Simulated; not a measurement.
# Single-point calculation of NaErS₂

System: NaErS₂ (R-3m, 4 atoms in the cell).
Method: DFT, r2SCAN, plane waves, PAW, no spin polarisation.

The structure was built on a prototype by a generator; it need not be a known phase.

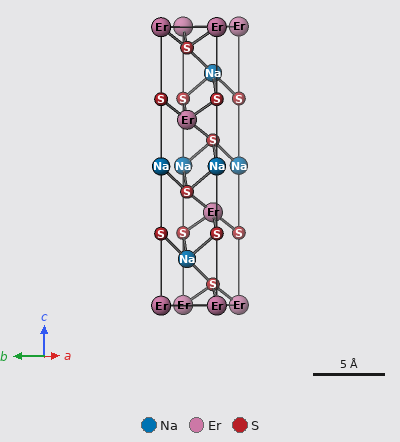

Figure 1. The structure as given in the input (ball-and-stick view of the cell 3 times as large as that of the calculation, set on its symmetry axes, seen at an oblique angle). An atom can appear more than once, as a periodic image. Near neighbours in the periodic cell (some may lie outside the picture): Na has 6 S at 2.94 Å; Er has 6 S at 2.74 Å; S has 3 Er at 2.74 Å and 3 Na at 2.94 Å.

## Input
```yaml
crystal:
  lattice:
    - [1.994911814921, 1.151762873371, 6.600696212797]
    - [-1.994911814921, 1.151762873371, 6.600696212797]
    - [0.0, -2.303525746692, 6.600696212806]
  atoms:
    - { symbol: Na, position: [0.5, 0.5, 0.5] }
    - { symbol: Er, position: [0.0, 0.0, 0.0] }
    - { symbol: S, position: [0.2587230299, 0.2587230299, 0.2587230299] }
    - { symbol: S, position: [0.7412769701, 0.7412769701, 0.7412769701] }
basis:
  ecutwfc: 420
  ecutrho_ratio: 4
kpoints:
  mp_grid: { grid: [3, 3, 3] }
hamiltonian:
  xc: r2scan
scf:
  occupations: { method: gaussian, width: 0.05 }
output:
  forces: true
  stress: true
```

Machine: 2 threads of Arm Neoverse V1, 24 GiB of memory available, shared host.

Launched with:
```bash
dft run input.yaml --threads 2 --pin off --max-ram 2662MiB --backend cpu --events-out ev --progress --plain --runs-dir out
```

## The program's output
```
Warning: basis.ecutwfc = 420 eV is below the records' recommended 500 eV, and the density's cutoff is lower with it unless basis.ecutrho_ratio is high enough to keep the records' density cutoff: compare with a run at a higher cutoff
Warning: basis.ecutrho_ratio = 4 (ecutrho = 1680 eV) is below the records' recommended 2000 eV
basis.fft_grid_basis auto: the FFT boxes are laid along the combinations [[1, 0, -1], [0, 1, -1], [0, 0, 1]] of the cell's own vectors, 3.990, 3.990 and 6.991 Å long. The dense box has 27×27×48 points. Along the cell's own vectors, as sized, it would have 48×48×48, 3.16 times as many. Of the 12 symmetry operations that the crystal satisfies within crystal.symmetry.tolerance (time reversal apart; of a slab, those that keep its plane) the dense box along the cell's own vectors carries 12, and the one as laid loses 8 of those. basis.fft_grid_basis: typed keeps the cell's own vectors: state it where this run's energies or levels are differenced outside the engine with another run's, or held beside a run that keeps those vectors.
Engine: dft, aarch64-unknown-linux-gnu
Pseudopotentials: kind: paw
Pseudopotential: Na, paw, valence charge 9, recommended cutoff 500 eV (meta_gga), Na.paw
Pseudopotential: Er, paw, valence charge 22, recommended cutoff 500 eV (meta_gga), Er.paw
Pseudopotential: S, paw, valence charge 6, recommended cutoff 500 eV (meta_gga), S.paw
Functional definition: r2SCAN
  parameter k0 = 0.174
  parameter k1 = 0.065
  parameter a1 = 4.9479
  exchange = r2scan_x(k0 = k0, k1 = k1, a1 = a1)
  correlation = r2scan_c
Crystal: 4 atoms, lattice volume = 90.997 Å³
Basis set: ecut = 420 eV, 1787 PW (Γ), FFT grids on a1−a3, a2−a3, a3, exchange–correlation on 108×108×192 points (64 copies of the dense FFT grid, shifted against one another)
Bands: 26, of which v1, the nominal top of the filled ones, is band 22 counted from 1 (21 counted from 0)
Symmetry: 12 space group operations
Space group: R-3m (ITA 166), of the structure as read, at distance tolerance 4.5e-5 Å
k-points: 6 of 27
Non-local potential: Na, projectors of the file, l = 0: 3, l = 1: 2, l = 2: 1
Non-local potential: Er, projectors of the file, l = 0: 3, l = 1: 2, l = 2: 2, l = 3: 3
Non-local potential: S, projectors of the file, l = 0: 2, l = 1: 2, l = 2: 2
PAW form: soft (Blöchl's): semilocal exchange-correlation on the pseudo side does not see the compensation charge
PAW frozen core: Na, regenerated for the run's functional (the file was generated under x = pbe(κ = 0.804, μ = 0.2195149727645171), c = pbe(β = 0.06672455060314922))
PAW frozen core: Er, regenerated for the run's functional (the file was generated under x = pbe(κ = 0.804, μ = 0.2195149727645171), c = pbe(β = 0.06672455060314922))
PAW frozen core: S, regenerated for the run's functional (the file was generated under x = pbe(κ = 0.804, μ = 0.2195149727645171), c = pbe(β = 0.06672455060314922))
PAW one-centre angular grid: Na, 302 points (default); XC on 339 of its mesh's 2595 points in the sphere
PAW one-centre angular grid: Er, 2702 points (default); XC on 160 Gauss nodes
PAW one-centre angular grid: S, 302 points (default); XC on 160 Gauss nodes
Initial density: superposition of atomic densities (chi_scale 0.1, normalization cell, long waves kept (reshape's long-wave potential 0.01 eV rms))
Initial wavefunctions: pseudopotential atomic-orbital guess
Functional: x = r2scan, c = r2scan; τ floored in thin density (d = 2e-4 eV/Å³)
SCF iter   1: F=—  HF=-15409.034817 eV  |F-HF|=—  |Δ(HF+E_count)|=         —  Δρ=5.38e-2  dr2=3.99e0  dr2_τ=9.78e-2  ethr=3.10e-3  ⟨swp⟩=5.5  Hψ=600  notcnv=0
preconditioner: auto → Resta (q_TF=auto, 2.408 Å⁻¹)  ε∞=4.4  [insulator: Δε(μ)=0.151 eV  Ē_g=13.124 eV  σ=0.050 eV  W_gap=0.64  n_scr=22 (ndim 8)  ℏωp=24.3 eV  f_vac=0.000  D(μ)=6.12/eV (n_scr^D=60)  ε∞_Penn≈4.4]
SCF iter   2: F=—  HF=-15404.321137 eV  |F-HF|=—  |Δ(HF+E_count)|=    4.71e0  Δρ=2.32e-2  dr2=3.39e-1  dr2_τ=5.41e-2  ethr=3.10e-3  ⟨swp⟩=5.0  Hψ=408  notcnv=0  defer=9
SCF iter   3: F=—  HF=-15404.089744 eV  |F-HF|=—  |Δ(HF+E_count)|=   2.31e-1  Δρ=1.51e-2  dr2=2.84e-1  dr2_τ=5.80e-3  ethr=7.87e-4  ⟨swp⟩=3.7  Hψ=408  notcnv=0  defer=5
SCF iter   4: F=—  HF=-15404.013831 eV  |F-HF|=—  |Δ(HF+E_count)|=   7.59e-2  Δρ=6.68e-3  dr2=3.91e-2  dr2_τ=1.35e-3  ethr=6.60e-4  ⟨swp⟩=2.8  Hψ=289  notcnv=0  defer=3
SCF iter   5: F=—  HF=-15404.047345 eV  |F-HF|=—  |Δ(HF+E_count)|=   3.35e-2  Δρ=3.52e-3  dr2=1.31e-2  dr2_τ=4.58e-4  ethr=9.10e-5  ⟨swp⟩=2.0  Hψ=303  notcnv=0  defer=3
SCF iter   6: F=—  HF=-15404.026304 eV  |F-HF|=—  |Δ(HF+E_count)|=   2.10e-2  Δρ=8.40e-4  dr2=1.19e-3  dr2_τ=1.74e-5  ethr=3.05e-5  ⟨swp⟩=2.8  Hψ=310  notcnv=0  defer=3
SCF iter   7: F=—  HF=-15404.027631 eV  |F-HF|=—  |Δ(HF+E_count)|=         —  Δρ=1.25e-2  dr2=3.46e-2  dr2_τ=1.70e-3  ethr=2.77e-6  ⟨swp⟩=2.0  Hψ=308  notcnv=0  defer=3
Mixer restart at iter 7: flushing history
SCF iter   8: F=—  HF=-15404.389763 eV  |F-HF|=—  |Δ(HF+E_count)|=   3.62e-1  Δρ=2.64e-3  dr2=3.04e-3  dr2_τ=7.92e-4  ethr=2.77e-6  ⟨swp⟩=5.5  Hψ=491  notcnv=0  defer=3
SCF iter   9: F=—  HF=-15404.530345 eV  |F-HF|=—  |Δ(HF+E_count)|=   1.41e-1  Δρ=9.68e-3  dr2=7.49e-2  dr2_τ=1.73e-3  ethr=2.77e-6  ⟨swp⟩=6.0  Hψ=579  notcnv=0  defer=3  recentre
SCF iter  10: F=—  HF=-15404.399386 eV  |F-HF|=—  |Δ(HF+E_count)|=   1.31e-1  Δρ=1.06e-3  dr2=1.41e-3  dr2_τ=8.19e-6  ethr=2.77e-6  ⟨swp⟩=6.0  Hψ=507  notcnv=0  defer=3
SCF iter  11: F=—  HF=-15404.392565 eV  |F-HF|=—  |Δ(HF+E_count)|=   6.82e-3  Δρ=2.38e-4  dr2=6.24e-5  dr2_τ=3.04e-6  ethr=2.77e-6  ⟨swp⟩=2.5  Hψ=346  notcnv=0  defer=2
SCF iter  12: F=—  HF=-15404.392319 eV  |F-HF|=—  |Δ(HF+E_count)|=         —  Δρ=5.75e-5  dr2=4.17e-6  dr2_τ=2.77e-7  ethr=1.45e-7  ⟨swp⟩=2.0  Hψ=282  notcnv=0  defer=2
Mixer restart at iter 12: flushing history
SCF iter  13: F=—  HF=-15404.392302 eV  |F-HF|=—  |Δ(HF+E_count)|=   1.65e-5  Δρ=5.17e-5  dr2=1.66e-6  dr2_τ=2.45e-7  ethr=9.70e-9  ⟨swp⟩=3.0  Hψ=307  notcnv=0  defer=2
SCF iter  14: F=—  HF=-15404.392308 eV  |F-HF|=—  |Δ(HF+E_count)|=   5.32e-6  Δρ=3.68e-5  dr2=1.43e-6  dr2_τ=2.92e-8  ethr=3.86e-9  ⟨swp⟩=2.5  Hψ=287  notcnv=0  defer=2
SCF iter  15: F=—  HF=-15404.392304 eV  |F-HF|=—  |Δ(HF+E_count)|=   4.07e-6  Δρ=2.00e-5  dr2=5.10e-7  dr2_τ=5.47e-9  ethr=3.32e-9  ⟨swp⟩=2.0  Hψ=280  notcnv=0  defer=2
SCF iter  16: F=—  HF=-15404.392302 eV  |F-HF|=—  |Δ(HF+E_count)|=   1.72e-6  Δρ=5.78e-6  dr2=4.12e-8  dr2_τ=2.06e-10  ethr=1.19e-9  ⟨swp⟩=2.3  Hψ=282  notcnv=0  defer=2
SCF iter  17: F=-15404.392302 eV  HF=-15404.392302 eV  |F-HF|=2.19e-9  |Δ(HF+E_count)|=   1.24e-7  Δρ=1.08e-6  dr2=1.20e-9  dr2_τ=5.12e-12  ethr=9.57e-11  ⟨swp⟩=3.5  Hψ=678  notcnv=0
SCF 1 converged in 17 iterations: F = -15404.392302 eV  dr2 = 1.20e-9
  greatest PAW one-centre occupation: 1.000 electrons in one spin orbital (limit 2), on the Na atom at site 0 (counted from 0), in its partial waves of l = 0
Symmetry: 4 space group operations
k-points: 10 of 27
SCF iter   1: F=-15401.311920 eV  HF=-15409.034771 eV  |F-HF|=7.72e0  |Δ(HF+E_count)|=         —  Δρ=5.38e-2  dr2=3.99e0  dr2_τ=9.78e-2  ethr=3.10e-3  ⟨swp⟩=5.5  Hψ=1000  notcnv=0
preconditioner: auto → Resta (q_TF=auto, 2.408 Å⁻¹)  ε∞=4.4  [insulator: Δε(μ)=0.150 eV  Ē_g=13.124 eV  σ=0.050 eV  W_gap=0.64  n_scr=22 (ndim 8)  ℏωp=24.3 eV  f_vac=0.000  D(μ)=6.12/eV (n_scr^D=60)  ε∞_Penn≈4.4]
SCF iter   2: F=-15403.386455 eV  HF=-15404.320113 eV  |F-HF|=9.34e-1  |Δ(HF+E_count)|=    4.71e0  Δρ=2.32e-2  dr2=3.38e-1  dr2_τ=5.41e-2  ethr=3.10e-3  ⟨swp⟩=4.8  Hψ=678  notcnv=0  defer=10
SCF iter   3: F=-15403.698904 eV  HF=-15404.089725 eV  |F-HF|=3.91e-1  |Δ(HF+E_count)|=   2.30e-1  Δρ=1.51e-2  dr2=2.84e-1  dr2_τ=5.80e-3  ethr=7.87e-4  ⟨swp⟩=3.4  Hψ=678  notcnv=0  defer=5
SCF iter   4: F=-15403.897213 eV  HF=-15404.014318 eV  |F-HF|=1.17e-1  |Δ(HF+E_count)|=   7.54e-2  Δρ=6.68e-3  dr2=3.89e-2  dr2_τ=1.35e-3  ethr=6.60e-4  ⟨swp⟩=2.8  Hψ=474  notcnv=0  defer=3
SCF iter   5: F=-15403.916787 eV  HF=-15404.047477 eV  |F-HF|=1.31e-1  |Δ(HF+E_count)|=   3.32e-2  Δρ=3.53e-3  dr2=1.32e-2  dr2_τ=4.61e-4  ethr=9.06e-5  ⟨swp⟩=2.0  Hψ=507  notcnv=0  defer=3
SCF iter   6: F=-15403.924136 eV  HF=-15404.026297 eV  |F-HF|=1.02e-1  |Δ(HF+E_count)|=   2.12e-2  Δρ=8.32e-4  dr2=1.17e-3  dr2_τ=1.76e-5  ethr=3.06e-5  ⟨swp⟩=2.8  Hψ=518  notcnv=0  defer=3
SCF iter   7: F=-15404.381498 eV  HF=-15404.027626 eV  |F-HF|=3.54e-1  |Δ(HF+E_count)|=         —  Δρ=1.31e-2  dr2=3.32e-2  dr2_τ=1.74e-3  ethr=2.73e-6  ⟨swp⟩=2.0  Hψ=512  notcnv=0  defer=3
Mixer restart at iter 7: flushing history
iteration 7: the lowest order of the open f orbitals that was found in this iteration's bands is taken; the next order that was found lies 14 meV over it there
SCF iter   8: F=-15404.389753 eV  HF=-15404.401960 eV  |F-HF|=1.22e-2  |Δ(HF+E_count)|=   3.74e-1  Δρ=2.44e-3  dr2=2.52e-3  dr2_τ=6.67e-4  ethr=2.73e-6  ⟨swp⟩=6.0  Hψ=862  notcnv=0  defer=3
SCF iter   9: F=-15404.288135 eV  HF=-15404.531470 eV  |F-HF|=2.43e-1  |Δ(HF+E_count)|=   1.30e-1  Δρ=9.13e-3  dr2=6.66e-2  dr2_τ=1.54e-3  ethr=2.73e-6  ⟨swp⟩=5.9  Hψ=966  notcnv=0  defer=2  recentre
SCF iter  10: F=-15404.404035 eV  HF=-15404.411872 eV  |F-HF|=7.84e-3  |Δ(HF+E_count)|=   1.20e-1  Δρ=1.01e-3  dr2=1.28e-3  dr2_τ=8.62e-6  ethr=2.73e-6  ⟨swp⟩=6.0  Hψ=867  notcnv=0  defer=2
SCF iter  11: F=-15404.404997 eV  HF=-15404.405543 eV  |F-HF|=5.46e-4  |Δ(HF+E_count)|=   6.33e-3  Δρ=3.00e-4  dr2=1.02e-4  dr2_τ=2.83e-6  ethr=2.73e-6  ⟨swp⟩=2.0  Hψ=557  notcnv=0  defer=2
SCF iter  12: F=-15404.405104 eV  HF=-15404.405117 eV  |F-HF|=1.23e-5  |Δ(HF+E_count)|=         —  Δρ=5.78e-5  dr2=3.11e-6  dr2_τ=2.57e-7  ethr=2.37e-7  ⟨swp⟩=2.4  Hψ=483  notcnv=0  defer=2
Mixer restart at iter 12: flushing history
SCF iter  13: F=-15404.405103 eV  HF=-15404.405108 eV  |F-HF|=4.57e-6  |Δ(HF+E_count)|=   8.87e-6  Δρ=5.79e-5  dr2=2.01e-6  dr2_τ=1.99e-7  ethr=7.22e-9  ⟨swp⟩=2.8  Hψ=515  notcnv=0  defer=2
SCF iter  14: F=-15404.405105 eV  HF=-15404.405111 eV  |F-HF|=5.56e-6  |Δ(HF+E_count)|=   3.27e-6  Δρ=3.23e-5  dr2=1.07e-6  dr2_τ=3.72e-8  ethr=4.68e-9  ⟨swp⟩=2.2  Hψ=476  notcnv=0  defer=2
SCF iter  15: F=-15404.405106 eV  HF=-15404.405108 eV  |F-HF|=1.87e-6  |Δ(HF+E_count)|=   2.70e-6  Δρ=1.86e-5  dr2=3.97e-7  dr2_τ=3.25e-9  ethr=2.49e-9  ⟨swp⟩=2.0  Hψ=435  notcnv=0  defer=2
SCF iter  16: F=-15404.405107 eV  HF=-15404.405107 eV  |F-HF|=1.88e-7  |Δ(HF+E_count)|=   1.28e-6  Δρ=6.34e-6  dr2=3.83e-8  dr2_τ=6.79e-10  ethr=9.22e-10  ⟨swp⟩=2.0  Hψ=468  notcnv=0  defer=2
SCF iter  17: F=-15404.405107 eV  HF=-15404.405107 eV  |F-HF|=1.75e-8  |Δ(HF+E_count)|=   1.31e-7  Δρ=3.61e-6  dr2=1.19e-8  dr2_τ=2.45e-11  ethr=8.90e-11  ⟨swp⟩=5.7  Hψ=1352  notcnv=0
SCF 2 converged in 17 iterations: F = -15404.405107 eV  dr2 = 1.19e-8
SCF converged after 17 iterations
Free energy (F): -15404.405107 eV
Harris-Foulkes:  -15404.405107 eV  (|F-HF|=1.75e-8)
Internal energy: -15404.367739 eV  (E = F + TS)
E sigma→0 (E₀):  -15404.386423 eV
Entropy (-TS):   -0.037368 eV (-9.342 meV/atom)
Fermi energy:    6.542592 eV
--- Per-component energies (eV) ---
  E_band       = -283.748953
  E_kinetic    = 717.030096
  E_local      = -6976.498425  (includes V_loc(G=0)·N_el)
  E_nonlocal   = 834.738785
  E_hartree    = 2901.137099
  E_xc         = -413.352065
  E_vxc        = -505.329781  (∫ρ·V_xc dr)
  E_paw        = -8625.405695  (= ΣΔE_a)
  E_vpaw       = -184.451558  (= ΣTr[D̂ρ^β])
  E_aug_tail   = -0.000044  (compensation charges beyond the density's cutoff)
  E_vtau       = 28.477377  (kinetic-family band-sum trace: ∫τ·v_τ [+ j·A + Jᵃ·Aᵃ] dr)
  E_ewald      = -3842.412969
  E_core_change = 0.395479  (= ΣΔE_core)
  E_smearing   = -0.037368  (= −TS)
  E_closure    = -0.000000  (closes the sum)
  Σ components = -15404.405107   (vs F -15404.405107, Δ=0.00e0)
--- Forces (eV/Å), atoms counted from 1 ---
  atom   1  Na    -0.00000000     0.00000000     0.00000000
  atom   2  Er    -0.00000000     0.00000000     0.00000000
  atom   3  S     -0.05603542    -0.03235206     0.01491841
  atom   4  S      0.05603542     0.03235206    -0.01491841
  max |Σ_I F_I| component: 0.00e0 eV/Å
--- Stress (GPa, compression-positive) ---
       -1.427705      -0.397768       0.280960
       -0.397768      -0.968403       0.162212
        0.280978       0.162223      -0.747412
  P = ⅓ Tr σ = -1.0478 GPa (-10.478 kbar)
--- Band table (eV; the first three rows and the last of 10) ---
  k-point 0: bands = ["-46.6379", "-42.9055", "-17.0562", "-17.0502", "-17.0467", "-16.5558", "-16.4431", "-16.3580", "-6.0046", "-5.0020", "2.8160", "4.5466", "4.5517", "5.1431", "5.1851", "5.4266", "5.5534", "5.6895", "6.0055", "6.2368", "6.7648", "6.9073", "6.9969", "10.8362", "10.8826", "10.8947"]
  k-point 1: bands = ["-46.6375", "-42.9006", "-17.0615", "-17.0518", "-17.0491", "-16.5951", "-16.5148", "-16.4050", "-5.4096", "-5.0749", "3.4205", "3.8592", "4.1316", "4.6345", "5.0602", "5.1794", "5.4939", "5.5831", "5.7074", "5.9460", "6.4941", "6.5300", "6.6730", "10.1149", "12.3159", "12.5193"]
  k-point 2: bands = ["-46.6375", "-42.9006", "-17.0597", "-17.0530", "-17.0506", "-16.5439", "-16.4949", "-16.4760", "-5.3488", "-5.1387", "3.2929", "3.7235", "4.4278", "4.6624", "4.9809", "5.2672", "5.5283", "5.6364", "5.7262", "5.9294", "6.5265", "6.5284", "6.6393", "9.8597", "11.7561", "12.4373"]
  k-point 9: bands = ["-46.6375", "-42.9006", "-17.0599", "-17.0529", "-17.0500", "-16.5434", "-16.4958", "-16.4761", "-5.3626", "-5.1204", "3.1702", "3.6979", "4.6975", "4.7103", "4.9327", "5.2039", "5.5283", "5.6481", "5.6658", "5.9179", "6.5232", "6.5233", "6.6929", "9.6718", "11.9208", "12.3379"]
```

## Key numbers

- outcome: converged
- space group (tolerance 0.01 Å): R-3m (166)
- electrons treated: 43
- free energy: −15404.4051 eV
- Fermi energy: 6.543 eV
- pressure: −1.05 GPa
- largest force (length of the vector): 0.066 eV/Å
- wall time: 15 s (CPU time 29 s)
- peak memory: 0.46 GiB

## Remarks

Settings chosen away from the usual ones: kpoints.mp_grid.grid = [3, 3, 3], magnetization = null, hamiltonian.xc = "r2scan". These settings are looser than, or depart from, a standard set-up, so the numbers are not reference values for this system. Warnings of the run: the cutoff is below the recommended one; the search outside the symmetry group is no proof of a minimum. The f shell of Er is treated without spin polarisation, U or a localised state, so a metallic result may be an artefact of the set-up.
